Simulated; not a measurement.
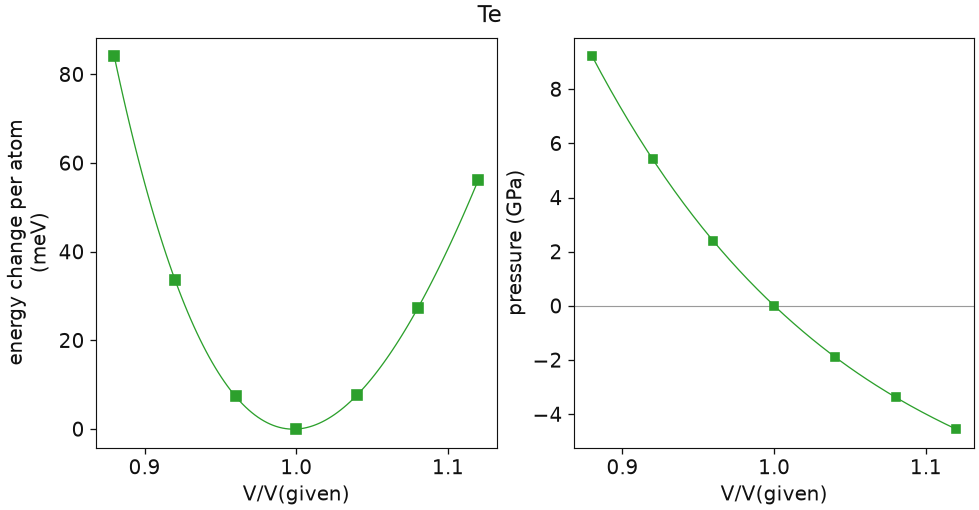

Plotted: energy change per atom and pressure against V/V(given) for Te, space group Fm-3m (No. 225).

Cell as given: a = 3.421 Å, b = 3.421 Å, c = 3.421 Å, α = 60.00°, β = 60.00°, γ = 60.00°; 1 atom.

Computed with an electronic-structure code: plane-wave DFT, scalar-relativistic PAW made under PBE with cores redone for the functional, no dispersion; the given relaxed cell is scaled uniformly, energy at zero smearing counts from the unscaled cell, pressure at the given Fermi-Dirac smearing is positive in compression. Level: PBE, no spin polarisation.

- wave cutoff: 420 eV
- smearing width: 0.1 eV
- k mesh: 18×18×18

V(given) is 28.32 Å³/atom.

### Give the fitted equation-of-state parameters.

A third-order Birch–Murnaghan fit gives V0 = 28.27 Å³/atom, B0 = 53.4 GPa and B′ = 4.8.

### How does the pressure vary with V/V(given)?

It falls from 9.22 GPa at V/V(given) 0.88 to −4.55 GPa at 1.12, and changes sign near 1.00.

Cost: 7 timed runs behind this (PBE equation of state) needed 7.5 to 9.7 s of wall time each (median 9 s), on one thread (processor not recorded). The program was a development build.
